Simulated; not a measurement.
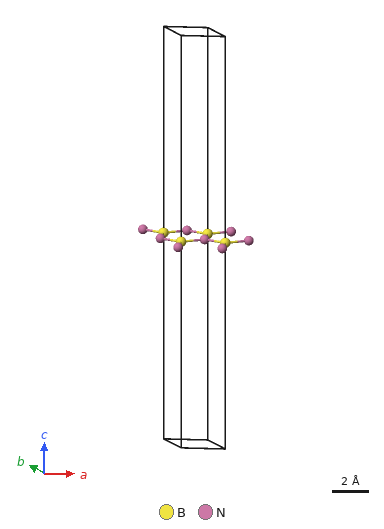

Ball-and-stick drawing of the structure, looking from the side at a slight tilt. One simulation cell is framed, with atoms on its boundary repeated. A few atoms beyond the faces are included.

```
CELL_PARAMETERS angstrom
2.51206 -0.00423 0.00000
-1.25237 2.17762 0.00000
0.00000 0.00000 23.90160
ATOMIC_POSITIONS crystal
B 0.99404 0.99457 0.50000
N 0.66071 0.32791 0.50000
```

Level of theory and settings: unnamed code, DFT PBE, scalar-relativistic, plane waves, PAW, plane waves up to 420 eV, a 12×12×1 k-point grid, Gaussian smearing of 0.02 eV, no spin polarisation.

> List the Bader charges.

B +2.22 e; N -2.22 e.

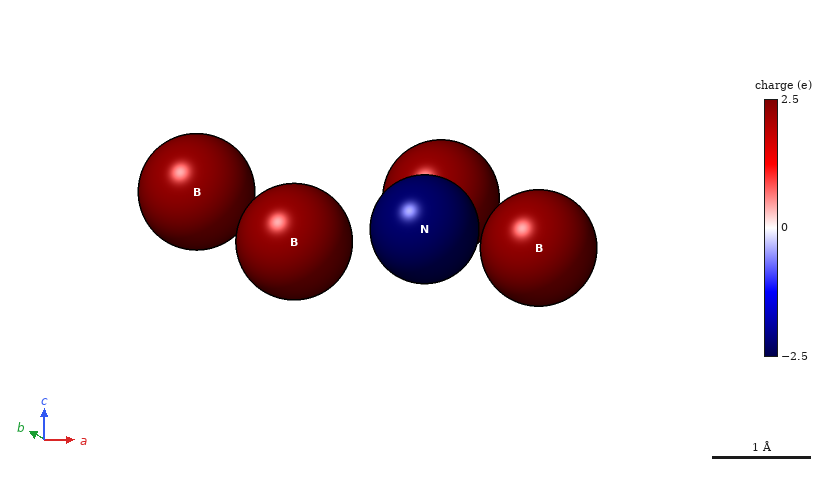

The atoms coloured by those charges.

The initial geometry was a structure type filled with these elements by a generator (whether the compound takes this form wasn't checked). Earlier steps of the study may have refined or changed the cell and positions. It was run through an electronic-structure code as a DFT input.

Time and hardware: the PBE single point behind this (2 atoms in its input) took 51 s of wall time on one thread of Intel Xeon 6975P-C (Granite Rapids), with a peak memory of 0.42 GiB. The host was shared with other jobs. The program was a development build.
